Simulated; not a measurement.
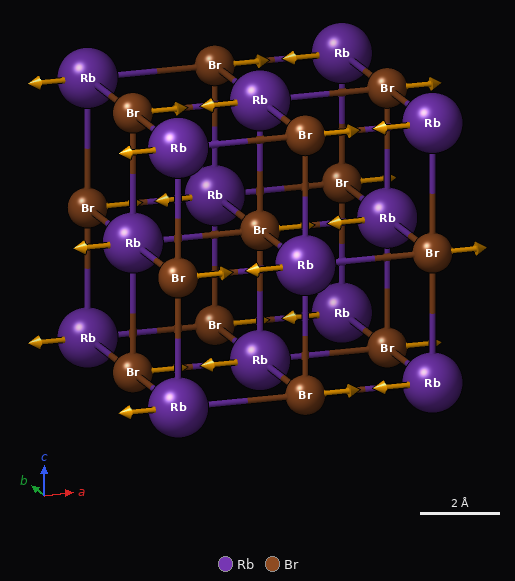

One vibrational mode of a crystal of RbBr (a generated structure) at a fixed volume at the zone centre. Displacements are drawn as orange arrows; their common scale and sign are arbitrary. Style: ball-and-stick. Shown: the conventional cell (4 times the calculation's cell), slightly off an axis. Lengths and directions refer to the drawn axes.

The calculation used DFT PBEsol, scalar-relativistic, plane waves, PAW. (plane-wave cutoff 420 eV; k-point mesh 6 × 6 × 6; occupations fixed; no spin polarisation)

Frequencies are those without the non-analytic (LO–TO) term.

**What mode is this, and where does it lie in the spectrum?**

This is the T₁u mode (triply degenerate; one member of the set is drawn) at 80 cm⁻¹, the only optical level, infrared-active by symmetry. The Br sublattice moves against the Rb sublattice, along a; it stretches short Br–Rb bonds (3.45 Å); the kinetic energy is shared as Br 52 %, Rb 48 %. Its infrared intensity is 2.3 (D/Å)²/amu for the set. The value is the transverse one; the longitudinal partner lies at 119 cm⁻¹.

Run time: the PBEsol phonon run behind this took 9.1 s on one thread of Intel Xeon 6975P-C (Granite Rapids). Command: `dft run input.yaml --threads 1 --pin off --max-ram 1228MiB --backend cpu --events-out ev --progress --plain --runs-dir out`. The host was shared, and the program was a development build.
